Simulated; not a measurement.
## Electronic structure of NaClO₄ in real space

The calculation's input:

```
crystal:
  lattice:
    - [0.0, 4.2640814298, 4.2640814298]
    - [4.2640814298, 0.0, 4.2640814298]
    - [4.2640814298, 4.2640814298, 0.0]
  atoms:
    - { symbol: Na, position: [0.75, 0.75, 0.75] }
    - { symbol: Cl, position: [0.0, 0.0, 0.0] }
    - { symbol: O, position: [0.9014461423, 0.2956615731, 0.9014461423] }
    - { symbol: O, position: [0.2956615731, 0.9014461423, 0.9014461423] }
    - { symbol: O, position: [0.9014461423, 0.9014461423, 0.2956615731] }
    - { symbol: O, position: [0.9014461423, 0.9014461423, 0.9014461423] }
basis:
  ecutwfc: 420
kpoints:
  mp_grid: { grid: [6, 6, 6] }
hamiltonian:
  xc: pbe
scf:
  occupations: { method: gaussian, width: 0.02 }
output:
  forces: true
  stress: true
  eigenvalues: true
  write_density: true
  write_potential: true
  elf: true
  volumetric_format: npy
relax:
  adjacent_minimum: "off"
  f_tol: 0.01
  max_steps: 80
  cell: { stress_tol: 0.05 }
```

Run with:

```sh
dft run input.yaml --threads 1 --pin off --max-ram 2560MiB --backend cpu --events-out ev --progress --plain --runs-dir out
```

Below, planes, directions and counts refer to the conventional cell (a = 8.62 Å, b = 8.62 Å, c = 8.62 Å, α = 90.00°, β = 90.00°, γ = 90.00°).

The fields are those of the relaxed geometry.

Space group F-43m; a cell that goes back to a database of computed crystals (as listed there, or changed since), not necessarily the ambient phase; a generated structure, not necessarily the stable one.

These are results of an electronic-structure code, DFT PBE, scalar-relativistic, plane waves, PAW, not measurements.

The density is the valence pseudo-density of a PAW calculation; it isn't the true density close to the nuclei.

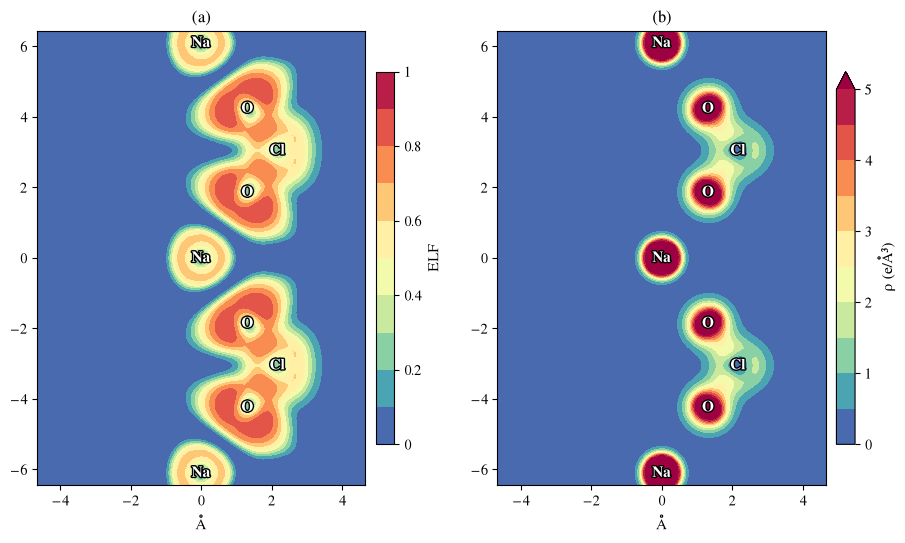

Figure 1. (a) electron localisation function; (b) valence pseudo-density on the (101) plane of the conventional cell.

Q: Read the bonding off the picture.

A:
- The section cuts through Na, Cl and O sites.
- Cl–O (1.46 Å): ρ is about 2.5 e/Å³ halfway; the ELF peaks at about 0.80 between the atoms; a covalent bond.
- Na–O (2.28 Å): ρ is about 0.15 e/Å³ halfway; the ELF is about 0.05 at the midpoint: a largely ionic contact.
- The density dies away to nearly zero in the voids.
- The features right at Na lie inside the PAW spheres, where the map follows smoothed inner orbitals and isn't to be read closely.

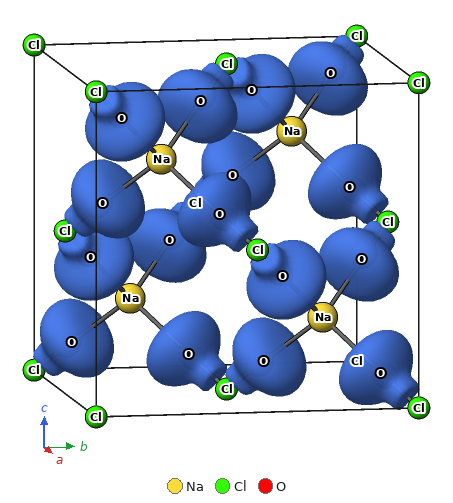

Figure 2. Isosurface of the ELF at 0.65 (blue), seen slightly off an axis. Core shells and regions of very low density are left out. Sticks mark near contacts.

Q: What do the ELF domains correspond to?

A: The ELF exceeds this value in 16 regions on O in which the atom's valence shell and bonds are merged, counted in one cell of 24 atoms. Any copies at cell faces, edges or corners count once.

Q: Does the calculation give a band gap?

A: It is gapped, with a Kohn–Sham gap of 5.3 eV at the computed k-points (the band edges may lie off the mesh, which would make the gap smaller).

Time and hardware: the PBE cell relaxation behind this (6 atoms in its input) took 42 s of wall time on one thread of Arm Neoverse V2, with a peak memory of 0.38 GiB. The host was shared, and the program was a development build.
